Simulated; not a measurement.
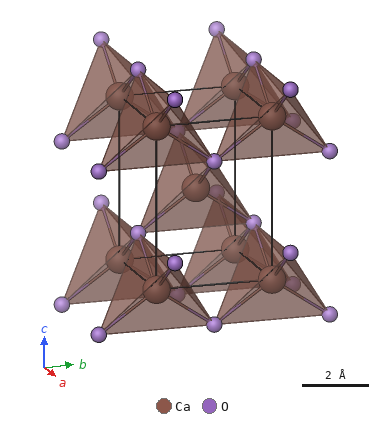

We look at a polyhedral model of the crystal slightly off an axis. The frame is the conventional unit cell; atoms at its boundary are shown with their periodic copies. Some atoms of the next cells are drawn as well.

CaO, space group Imm2 (No. 44), a = 3.634 Å, b = 3.739 Å, c = 5.213 Å, α = 90.00°, β = 90.00°, γ = 90.00°. Its origin is a structure type filled with these elements by a generator (whether the compound takes this form wasn't checked). The cell was then strained or its atoms displaced on purpose. It went into a calculation with the program.

This one geometry was computed with an electronic-structure code (DFT, plane waves, PAW) at three levels of theory: PBE, r2SCAN and HSE06. It was relaxed with r2SCAN and then strained.

### How does the band gap change with the level of theory?

PBE: a gap of 3.30 eV, indirect; r2SCAN: a gap of 3.73 eV, indirect; HSE06: a gap of 4.69 eV, indirect.

### Collect the results in a table.

| level | cutoff (eV) | k-mesh of the run's cell | gap (eV) | pressure (GPa) |
| --- | --- | --- | --- | --- |
| PBE | 420 | 8×8×8 | 3.30 | 1.3 |
| r2SCAN | 500 | 8×8×8 | 3.73 | 0.0 |
| HSE06 | 420 | 6×6×6 | 4.69 | 0.0 |

Gaps are taken on the k-mesh, the band path or extra points of each run.

Wall times with 2 atoms in the input: PBE single point, 1.5 s; r2SCAN single point, 3.4 s; HSE06 single point, 21 s. They ran on 4 threads (processor not recorded). Each time covers all that its run computed. The program was a development build.
